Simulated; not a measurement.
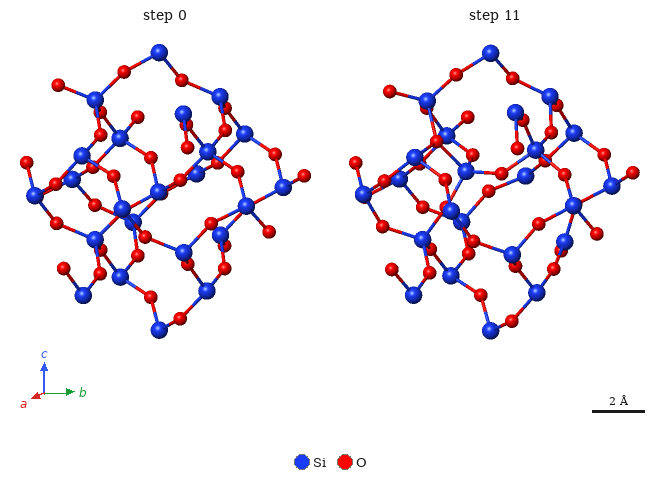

The structure of a defect cell of composition Si₂₄O₄₇ (cell charge +2) before (left) and after (right) a relaxation, at one scale.

The picture is a ball-and-stick view of the atoms within 5.8 Å of the atom that moves most (axes of the cell of the calculation, reduced to other axes (origin shifted)), seen slightly off an axis. Lengths and directions refer to the drawn axes.

These are results of DFT, PBEsol, PAW, plane waves, not measurements. (plane-wave cutoff 420 eV; k-point mesh 1 × 1 × 1; mesh shifted by (0.25, 0.25, 0.25); collinear spin; atoms relaxed in a fixed cell; force threshold 0.03 eV/Å; at most 80 steps)

**Describe what moved and what it gained.**

The energy falls by 4.590 eV per cell of the calculation in 11 geometry steps. The largest force component goes from 2.7 to 0.021 eV/Å. The atom that moves furthest is a Si atom (1.36 Å along [1 −2 2]). By element the largest moves are Si 1.36 Å, O 0.45 Å. The cell stays as it was. Near-neighbour distances that change, for instance: O–Si 3.623 → 1.820 Å, Si–Si 4.441 → 3.058 Å, O–Si 1.621 → 1.784 Å, O–Si 1.687 → 1.790 Å. New near contacts form: O–Si (3.62 → 1.82 Å). Among the angles between lasting bonds that change: Si–O–Si 145.1° → 169.7°, Si–O–Si 143.1° → 121.8°, Si–O–Si 140.9° → 123.9°. The program noted that the starting moments weren't kept. The run may lie on a higher electronic state than the lowest, so the end point isn't shown to be the ground-state structure.

Limits of the set-up: the cell is charged, on a uniform background, and energies carry no finite-size correction.

The PBEsol relaxation behind this (71 atoms in its input) needed 5.7 min (wall time) on 7 threads of Arm Neoverse V2. The host was shared, so the time is rough. The program was a development build.
